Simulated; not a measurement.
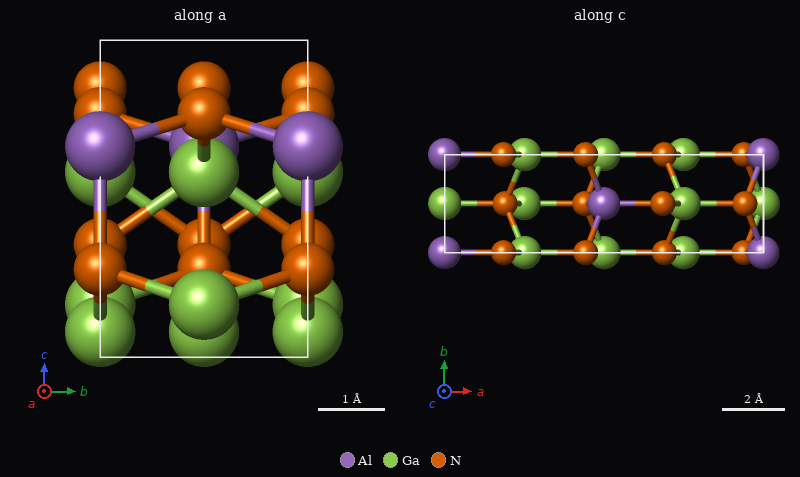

We look at a ball-and-stick model of the crystal along the a axis and along the c axis. The lines enclose the conventional unit cell; boundary atoms appear with their images.

AlGa₃N₄, space group Cm (No. 8), a = 11.65 Å, b = 3.16 Å, c = 5.48 Å, α = 90.00°, β = 118.05°, γ = 90.00°.

The calculation used difference of finished runs, DFT, r2SCAN, plane waves, PAW, with a 500 eV plane-wave basis.

### How large a gap does the method give, if there is one?

A semiconductor at this level, with a gap of 2.90 eV.

Provenance: a structure type filled with these elements by a generator (whether the compound takes this form wasn't checked). Earlier steps of the study, as a rule a relaxation of our own, may have changed the cell and positions, so they can lie some per cent off the listed ones. It was the input of a calculation with the program.
